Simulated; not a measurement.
Input

```
crystal:
  lattice:
    - [4.2608449866, 0.0, 0.0]
    - [-2.1304224933, 3.69, 0.0]
    - [1.4202816622, 0.0, 7.05]
  atoms:
    - { symbol: C, position: [0.2458628842, 0.0, 0.2624113475] }
    - { symbol: C, position: [-0.0874704492, 0.3333333333, 0.2624113475] }
    - { symbol: C, position: [0.5791962175, 0.6666666667, 0.2624113475] }
    - { symbol: C, position: [0.5791962175, 0.0, 0.2624113475] }
    - { symbol: C, position: [-0.0874704492, 0.6666666667, 0.2624113475] }
    - { symbol: C, position: [0.2458628842, 0.3333333333, 0.2624113475] }
    - { symbol: C, position: [0.4208037825, 0.0, 0.7375886525] }
    - { symbol: C, position: [0.0874704492, 0.3333333333, 0.7375886525] }
    - { symbol: C, position: [0.7541371158, 0.6666666667, 0.7375886525] }
    - { symbol: C, position: [0.7541371158, 0.0, 0.7375886525] }
    - { symbol: C, position: [0.0874704492, 0.6666666667, 0.7375886525] }
    - { symbol: C, position: [0.4208037825, 0.3333333333, 0.7375886525] }
    - { symbol: Li, position: [0.0, 0.0, 0.0] }
scf:
  occupations: { method: methfessel_paxton, width: 0.1 }
output:
  forces: true
  stress: true
  eigenvalues: true
  write_density: true
  write_potential: true
  elf: true
  volumetric_format: npy
kpoints:
  mp_grid: { grid: [14, 14, 8] }
hamiltonian:
  xc: pbesol
  dispersion: d3bj
relax:
  f_tol: 0.01
  adjacent_minimum: "off"
  cell: { stress_tol: 0.05 }
```

Run with:

```sh
dft run input.yaml --threads 2 --pin off --max-ram 8192MiB --backend cpu --events-out ev --progress --plain --runs-dir out
```

Below, planes, directions and counts refer to the conventional cell (a = 4.28 Å, b = 7.41 Å, c = 7.03 Å, α = 90.00°, β = 101.89°, γ = 90.00°).

The fields are those of the relaxed geometry.

Space group C2/m; a generated structure, not necessarily the stable one; computed without spin polarisation.

All numbers below come from DFT PBEsol+D3(BJ), scalar-relativistic, plane waves, PAW.

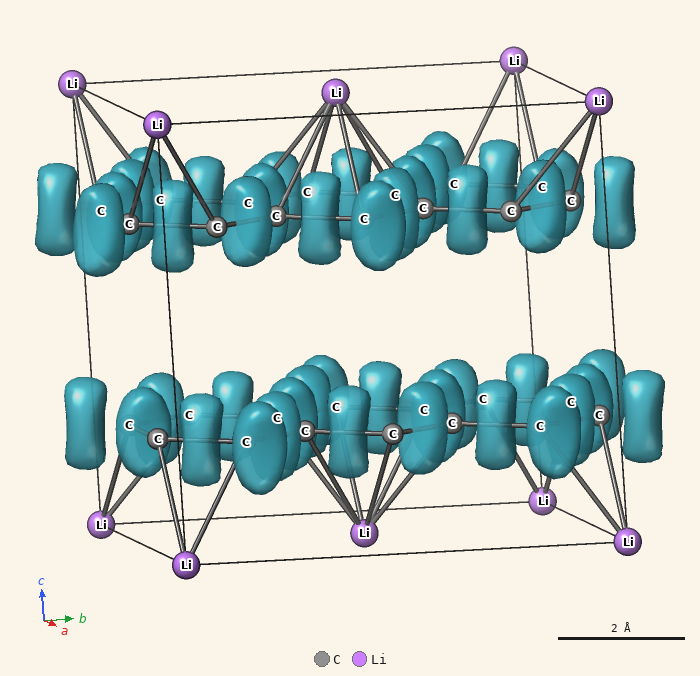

LiC12. Isosurface of the ELF at 0.75 (cyan), seen slightly off an axis. Core shells and regions of very low density are left out. Sticks mark near contacts.

Core electrons are frozen (PAW), and the valence fields are smoothed inside the atomic spheres.

Where are the electrons localised?

The ELF exceeds this value in 36 regions between bonded C–C atoms, counted in one cell of 26 atoms. Any copies at cell faces, edges or corners count once. Along the contacts the grid gives the following. C–C (1.43 Å): the ELF peaks at about 0.95 between the atoms. Li–C (2.31 Å): the ELF peaks at about 0.65 in the valence shell of C, 0.7 Å from its nucleus, and is about 0.35 at the midpoint.

Does the calculation make it a metal, or give it a gap?

It has no gap at the Fermi level at this level of theory.

The PBEsol+D3(BJ) cell relaxation behind this (13 atoms in its input) took 3 min on 2 threads of AMD EPYC 9R45 (Zen 5), with a peak memory of 1.5 GiB. The host was shared, and the program was a development build.
